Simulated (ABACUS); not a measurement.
# Run report: C, single-point calculation

- system: C (P4/mmm, 1 atom in the cell)
- method: Kohn-Sham DFT of a periodic cell, PBE, PseudoDojo NC SR 0.4.1 PBE standard, no spin polarisation (ABACUS 3.10.1)

The structure was built on a prototype by a generator; it need not be a known phase.

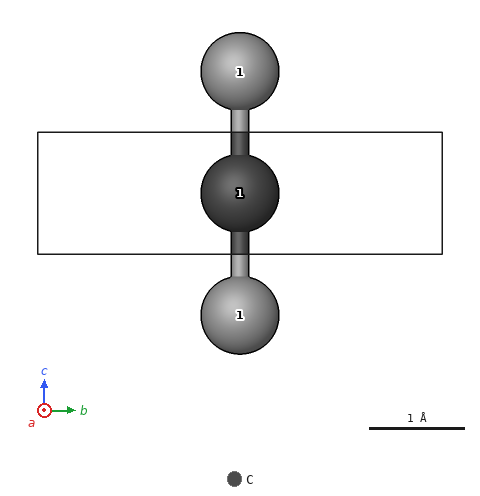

The structure (ball-and-stick view of the cell of the calculation, along the a axis; neighbours outside the cell are drawn fainter; atoms are numbered from 1 in the order of the input). An atom can appear more than once, as a periodic image.

**Results in brief**

- outcome: converged
- space group (tolerance 0.01 Å): P4/mmm (123)
- electrons treated: 4
- free energy: −162.9047 eV
- Fermi energy: −0.859 eV
- gap on the k-point mesh: none (metallic)
- pressure: −0.02 GPa
- largest force (length of the vector): under 0.001 eV/Å
- hardware: 4 threads of Intel Xeon (Granite Rapids), 32 GiB of memory available, shared host
- wall time: 3.3 s (CPU time 13 s)
- peak memory: 0.24 GiB

**Input file**
```
INPUT_PARAMETERS
suffix              C
calculation         scf
basis_type          pw
pseudo_dir          ./
symmetry            1
dft_functional      pbe
ecutwfc             82
pseudo_rcut         7
nspin               1
nbands              6
ks_solver           dav
smearing_method     fd
smearing_sigma      0.00367493
scf_thr             1e-08
scf_nmax            100
mixing_type         broyden
mixing_beta         0.7
cal_force           1
cal_stress          1
kpar                4
```

**File STRU**
```
ATOMIC_SPECIES
C 12.0110 C.upf

LATTICE_CONSTANT
1.8897261246

LATTICE_VECTORS
4.2551700000 0.0000000000 0.0000000000
0.0000000000 4.2551700000 0.0000000000
0.0000000000 0.0000000000 1.2822900000

ATOMIC_POSITIONS
Direct

C
0.0
1
0.5000000000 0.5000000000 0.5000000000 1 1 1
```

**File KPT**
```
K_POINTS
0
Gamma
6 6 20 0 0 0
```

Run as:
```bash
OMP_NUM_THREADS=1 mpirun -np 4 abacus > log
```

**The program's output**
```
ABACUS v3.10.1

               Atomic-orbital Based Ab-initio Computation at UStc

 ------------------------------------------------------------------------------------

 READING GENERAL INFORMATION
                           global_out_dir = OUT.C/
                           global_in_card = INPUT
                               pseudo_dir = ./
                              orbital_dir =
                                    DSIZE = 4
                                    GSIZE = 1

 READING UNITCELL INFORMATION
                                    ntype = 1
                  lattice constant (Bohr) = 1.88973
              lattice constant (Angstrom) = 1

 READING ATOM TYPE 1
                               atom label = C
                      L=0, number of zeta = 1
                      L=1, number of zeta = 1
                      L=2, number of zeta = 1
             number of atom for this type = 1

                        TOTAL ATOM NUMBER = 1
DIRECT COORDINATES
    atom                   x                   y                   z     mag                  vx                  vy                  vz
taud_C1            0.5000000000        0.5000000000        0.5000000000  0.0000        0.0000000000        0.0000000000        0.0000000000

                          Volume (Bohr^3) = 156.681
                             Volume (A^3) = 23.2177

 Lattice vectors: (Cartesian coordinate: in unit of a_0)
             +4.25517                  +0                  +0
                   +0            +4.25517                  +0
                   +0                  +0            +1.28229
 Reciprocal vectors: (Cartesian coordinate: in unit of 2 pi/a_0)
            +0.235008                  -0                  +0
                   -0           +0.235008                  -0
                   +0                  -0           +0.779855
 The esolver type has been set to : ksdft_pw

                PAO radial cut off (Bohr) = 7

 Read in pseudopotential file is C.upf
                     pseudopotential type = NC
          exchange-correlation functional = PBE
                 nonlocal core correction = 1
                        valence electrons = 4
                                     lmax = 1
                           number of zeta = 2
                     number of projectors = 4
                           L of projector = 0
                           L of projector = 0
                           L of projector = 1
                           L of projector = 1
     initial pseudo atomic orbital number = 4

 SETUP THE ELECTRONS NUMBER
             electron number of element C = 4
       total electron number of element C = 4
            AUTOSET number of electrons:  = 4
                           occupied bands = 2
                                   NBANDS = 6
                                   NLOCAL = 9

 SETUP THE PLANE WAVE BASIS
 energy cutoff for charge/potential (unit:Ry) = 328
            fft grid for charge/potential = [ 48, 48, 15 ]
                        fft grid division = [ 1, 1, 1 ]
        big fft grid for charge/potential = [ 48, 48, 15 ]
                                     nbxx = 34560
                                     nrxx = 34560

 SETUP PLANE WAVES FOR CHARGE/POTENTIAL
                    number of plane waves = 15641
                         number of sticks = 1685

 PARALLEL PW FOR CHARGE/POTENTIAL
     PROC   COLUMNS(POT)             PW
        1           1685          15641
 --------------- sum -------------------
        1           1685          15641
                            number of |g| = 999
                                  max |g| = 29.6684
                                  min |g| = 0

----------- Double Check Mixing Parameters Begin ------------
mixing_type: broyden
mixing_beta: 0.7
mixing_gg0: 1
mixing_gg0_min: 0.1
mixing_ndim: 8
----------- Double Check Mixing Parameters End ------------

 LATTICE VECTORS: (CARTESIAN COORDINATE: IN UNIT OF A0)
             +4.25517                  +0                  +0
                   +0            +4.25517                  +0
                   +0                  +0            +1.28229
                       right hand lattice = 1
                                   NORM_A = 4.25517
                                   NORM_B = 4.25517
                                   NORM_C = 1.28229
                           ALPHA (DEGREE) = 90
                           BETA  (DEGREE) = 90
                           GAMMA (DEGREE) = 90

 The lattice vectors have been changed (STRU_SIMPLE.cif)

(for optimal symmetric configuration:)
                             BRAVAIS TYPE = 5
                     BRAVAIS LATTICE NAME = 05. Tetrogonal P (simple)
                                    ibrav = 5
                                    IBRAV = 5
                                  BRAVAIS = SIMPLE TETROGONAL CELL
                       LATTICE CONSTANT A = 4.25517
                                C/A RATIO = 0.301349
Original cell was already a primitive cell.
                        ROTATION MATRICES = 16
              PURE POINT GROUP OPERATIONS = 16
                   SPACE GROUP OPERATIONS = 16
                              POINT GROUP = D_4h
               POINT GROUP IN SPACE GROUP = D_4h

 SETUP K-POINTS
                                    nspin = 1
                   Input type of k points = Monkhorst-Pack(Gamma)
                                   nkstot = 720
                       right hand lattice = 1
(for reciprocal lattice: )
                             BRAVAIS TYPE = 5
                     BRAVAIS LATTICE NAME = 05. Tetrogonal P (simple)
                                    ibrav = 5
                       right hand lattice = 1
(for k-lattice: )
                             BRAVAIS TYPE = 5
                     BRAVAIS LATTICE NAME = 05. Tetrogonal P (simple)
                                    ibrav = 5
                       right hand lattice = 1
                        ROTATION MATRICES = 16
                               nkstot_ibz = 110
K-POINTS REDUCTION ACCORDING TO SYMMETRY
     IBZ    DIRECT_X    DIRECT_Y    DIRECT_Z  WEIGHT  ibz2bz
       1  0.00000000  0.00000000  0.00000000  0.0014       0
       2  0.16666667  0.00000000  0.00000000  0.0056       1
       3  0.33333333  0.00000000  0.00000000  0.0056       2
       4  0.50000000  0.00000000  0.00000000  0.0028       3
       5  0.16666667  0.16666667  0.00000000  0.0056       7
       6  0.33333333  0.16666667  0.00000000  0.0111       8
       7  0.50000000  0.16666667  0.00000000  0.0056       9
       8  0.33333333  0.33333333  0.00000000  0.0056      14
       9  0.50000000  0.33333333  0.00000000  0.0056      15
      10  0.50000000  0.50000000  0.00000000  0.0014      21
      11  0.00000000  0.00000000  0.05000000  0.0028      36
      12  0.16666667  0.00000000  0.05000000  0.0111      37
      13  0.33333333  0.00000000  0.05000000  0.0111      38
      14  0.50000000  0.00000000  0.05000000  0.0056      39
      15  0.16666667  0.16666667  0.05000000  0.0111      43
      16  0.33333333  0.16666667  0.05000000  0.0222      44
      17  0.50000000  0.16666667  0.05000000  0.0111      45
      18  0.33333333  0.33333333  0.05000000  0.0111      50
      19  0.50000000  0.33333333  0.05000000  0.0111      51
      20  0.50000000  0.50000000  0.05000000  0.0028      57
      21  0.00000000  0.00000000  0.10000000  0.0028      72
      22  0.16666667  0.00000000  0.10000000  0.0111      73
      23  0.33333333  0.00000000  0.10000000  0.0111      74
      24  0.50000000  0.00000000  0.10000000  0.0056      75
      25  0.16666667  0.16666667  0.10000000  0.0111      79
      26  0.33333333  0.16666667  0.10000000  0.0222      80
      27  0.50000000  0.16666667  0.10000000  0.0111      81
      28  0.33333333  0.33333333  0.10000000  0.0111      86
      29  0.50000000  0.33333333  0.10000000  0.0111      87
      30  0.50000000  0.50000000  0.10000000  0.0028      93
[... 80 further k points ...]

                               nkstot now = 110
[... K-POINTS DIRECT COORDINATES: 110 rows ...]

           k-point number in this process = 28
       minimum distributed K point number = 27
[... stars of the k points ...]

[... K-POINTS CARTESIAN COORDINATES: 28 rows ...]

[... K-POINTS DIRECT COORDINATES: 28 rows ...]

 SETUP PLANE WAVES FOR WAVE FUNCTIONS
     energy cutoff for wavefunc (unit:Ry) = 82
              fft grid for wave functions = [ 48, 48, 15 ]
                    number of plane waves = 2375
                         number of sticks = 481

 PARALLEL PW FOR WAVE FUNCTIONS
     PROC   COLUMNS(POT)             PW
        1            481           2375
 --------------- sum -------------------
        1            481           2375

 SETUP NONLOCAL PSEUDOPOTENTIALS IN PLANE WAVE BASIS
 C non-local projectors:
 projector 1 L=0
 projector 2 L=0
 projector 3 L=1
 projector 4 L=1
      TOTAL NUMBER OF NONLOCAL PROJECTORS = 8

 Init Non-Local PseudoPotential table :
 Init Non-Local-Pseudopotential done.

                                     npwx = 1995

 Make real space PAO into reciprocal space.
       max mesh points in Pseudopotential = 701
     dq(describe PAO in reciprocal space) = 0.01
                                    max q = 1091

 number of pseudo atomic orbitals for C is 2
WARNING: norm of atomic wavefunction # 1 of atomic type C is 0.999989, renormalized
WARNING: norm of atomic wavefunction # 2 of atomic type C is 0.999518, renormalized

 -------------------------------------------
 SELF-CONSISTENT
 -------------------------------------------
                                 init_chg = atomic

 PW ALGORITHM --------------- ION=   1  ELEC=   1--------------------------------

 Density error is 0.129798485582
                          Error Threshold = 0.01
----------------------------------------------------------
     Energy           Rydberg                 eV
----------------------------------------------------------
 E_KohnSham     -11.9533217726       -162.6332861354
 E_Harris       -10.8452838788       -147.5576571791
 E_Fermi        -0.2438787158        -3.3181401564
----------------------------------------------------------

 PW ALGORITHM --------------- ION=   1  ELEC=   2--------------------------------

 Density error is 0.00174573889666
                          Error Threshold = 0.00324496213954
----------------------------------------------------------
     Energy           Rydberg                 eV
----------------------------------------------------------
 E_KohnSham     -11.9729395748       -162.9002000265
 E_Harris       -11.8671819602       -161.4612938617
 E_Fermi        -0.0789659140        -1.0743863778
----------------------------------------------------------

 PW ALGORITHM --------------- ION=   1  ELEC=   3--------------------------------

 Density error is 0.000187444909848
                          Error Threshold = 4.36434724165e-05
----------------------------------------------------------
     Energy           Rydberg                 eV
----------------------------------------------------------
 E_KohnSham     -11.9732575782       -162.9045266855
 E_Harris       -11.9540818440       -162.6436274368
 E_Fermi        -0.0669518801        -0.9109270609
----------------------------------------------------------

 PW ALGORITHM --------------- ION=   1  ELEC=   4--------------------------------

 Density error is 6.07900546876e-06
                          Error Threshold = 4.6861227462e-06
----------------------------------------------------------
     Energy           Rydberg                 eV
----------------------------------------------------------
 E_KohnSham     -11.9732674272       -162.9046606877
 E_Harris       -11.9654749438       -162.7986385117
 E_Fermi        -0.0645582562        -0.8783601377
----------------------------------------------------------

 PW ALGORITHM --------------- ION=   1  ELEC=   5--------------------------------

 Density error is 4.6061389418e-07
                          Error Threshold = 1.51975136719e-07
----------------------------------------------------------
     Energy           Rydberg                 eV
----------------------------------------------------------
 E_KohnSham     -11.9732682505       -162.9046718892
 E_Harris       -11.9734888395       -162.9076731566
 E_Fermi        -0.0632084006        -0.8599944097
----------------------------------------------------------

 PW ALGORITHM --------------- ION=   1  ELEC=   6--------------------------------

 Density error is 1.58957683229e-08
                          Error Threshold = 1.15153473545e-08
----------------------------------------------------------
     Energy           Rydberg                 eV
----------------------------------------------------------
 E_KohnSham     -11.9732683302       -162.9046729739
 E_Harris       -11.9729316478       -162.9000921748
 E_Fermi        -0.0632214127        -0.8601714483
----------------------------------------------------------

 PW ALGORITHM --------------- ION=   1  ELEC=   7--------------------------------

 Density error is 9.58064006144e-10
                          Error Threshold = 3.97394208072e-10
----------------------------------------------------------
     Energy           Rydberg                 eV
----------------------------------------------------------
 E_KohnSham     -11.9732683359       -162.9046730508
 E_KS(sigma->0) -11.9730213324       -162.9013123960
 E_Harris       -11.9733808112       -162.9062033556
 E_band         -2.6838368240        -36.5154733092
 E_one_elec     -11.4367387115       -155.6048130132
 E_Hartree      6.6567326862         90.5694945955
 E_xc           -4.1953508089        -57.0806761103
 E_Ewald        -2.9974174947        -40.7819572132
 E_entropy(-TS) -0.0004940070        -0.0067213095
 E_descf        0.0000000000         0.0000000000
 E_exx          0.0000000000         0.0000000000
 E_Fermi        -0.0631640785        -0.8593913767
----------------------------------------------------------

 charge density convergence is achieved
 final etot is -162.90467305 eV
 EFERMI = -0.85939137669 eV

 STATE ENERGY(eV) AND OCCUPATIONS    NSPIN == 1
 1/28 kpoint (Cartesian) = 0.0000 0.0000 0.0000 (1995 pws)
       1       -17.1748     0.00277778
       2       -6.02072     0.00277778
       3       -6.02072     0.00277778
       4        2.93280    3.19993e-36
       5        7.29991    3.74040e-74
       6        11.8639        0.00000

 2/28 kpoint (Cartesian) = 0.039168 0.0000 0.0000 (1989 pws)
       1       -17.1660      0.0111111
       2       -6.12418      0.0111111
       3       -6.01151      0.0111111
       4        3.27832    1.27652e-38
       5        7.27542    2.44173e-73
       6        10.8028        0.00000

 3/28 kpoint (Cartesian) = 0.078336 0.0000 0.0000 (1987 pws)
       1       -17.1481      0.0111111
       2       -6.32045      0.0111111
       3       -5.99299      0.0111111
       4        4.18364    1.74807e-46
       5        6.64153    7.82708e-68
       6        9.86023        0.00000

 4/28 kpoint (Cartesian) = 0.11750 0.0000 0.0000 (1984 pws)
       1       -17.1391     0.00555556
       2       -6.41389     0.00555556
       3       -5.98368     0.00555556
       4        5.38801    3.02317e-57
       5        5.41957    1.60825e-57
       6        9.52974        0.00000

 5/28 kpoint (Cartesian) = 0.039168 0.039168 0.0000 (1989 pws)
       1       -17.1572      0.0111111
       2       -6.12094      0.0111111
       3       -6.10439      0.0111111
       4        3.60505    1.85415e-41
       5        7.40220    1.93402e-74
       6        9.17610        0.00000

 6/28 kpoint (Cartesian) = 0.078336 0.039168 0.0000 (1981 pws)
       1       -17.1396      0.0222222
       2       -6.30527      0.0222222
       3       -6.08921      0.0222222
       4        4.43787    2.16457e-48
       5        6.87716    1.40597e-69
       6        8.67424    3.45717e-85

[... levels at 22 further k points ...]

------------------------------------------------------------------------------------------
 TOTAL-FORCE (eV/Angstrom)
------------------------------------------------------------------------------------------
                        C1         0.0000000000         0.0000000000         0.0000000000
------------------------------------------------------------------------------------------

----------------------------------------------------------------
 TOTAL-STRESS (KBAR)
----------------------------------------------------------------
        -4.7040633792         0.0000000000         0.0000000000
         0.0000000000        -4.7040633792         0.0000000000
         0.0000000000        -0.0000000000         8.7296605680
----------------------------------------------------------------
 TOTAL-PRESSURE: -0.226155 KBAR

 --------------------------------------------
 !FINAL_ETOT_IS -162.9046730507681957 eV
 --------------------------------------------
```

**Standard output**
```
ABACUS v3.10.1

               Atomic-orbital Based Ab-initio Computation at UStc

 UNIFORM GRID DIM        : 48 * 48 * 15
 UNIFORM GRID DIM(BIG)   : 48 * 48 * 15
 ---------------------------------------------------------
 Self-consistent calculations for electrons
 ---------------------------------------------------------
 SPIN    KPOINTS         PROCESSORS  THREADS
 1       110             4           4
 ---------------------------------------------------------
 Use plane wave basis
 ---------------------------------------------------------
 ELEMENT NATOM       XC
 C       1
 ---------------------------------------------------------
 Initial plane wave basis and FFT box
 ---------------------------------------------------------
 -------------------------------------------
 SELF-CONSISTENT :
 -------------------------------------------
 START CHARGE      : atomic
 ITER       ETOT/eV          EDIFF/eV         DRHO     TIME/s
 DA1     -1.62633286e+02   0.00000000e+00   1.2980e-01   0.51
 DA2     -1.62900200e+02  -2.66913891e-01   1.7457e-03   0.34
 DA3     -1.62904527e+02  -4.32665899e-03   1.8744e-04   0.40
 DA4     -1.62904661e+02  -1.34002123e-04   6.0790e-06   0.38
 DA5     -1.62904672e+02  -1.12015803e-05   4.6061e-07   0.44
 DA6     -1.62904673e+02  -1.08469745e-06   1.5896e-08   0.29
 DA7     -1.62904673e+02  -7.68392220e-08   9.5806e-10   0.28
----------------------------------------------------------------
 TOTAL-STRESS (KBAR)
----------------------------------------------------------------
        -4.7040633792         0.0000000000         0.0000000000
         0.0000000000        -4.7040633792         0.0000000000
         0.0000000000        -0.0000000000         8.7296605680
----------------------------------------------------------------
 TOTAL-PRESSURE: -0.226155 KBAR
```
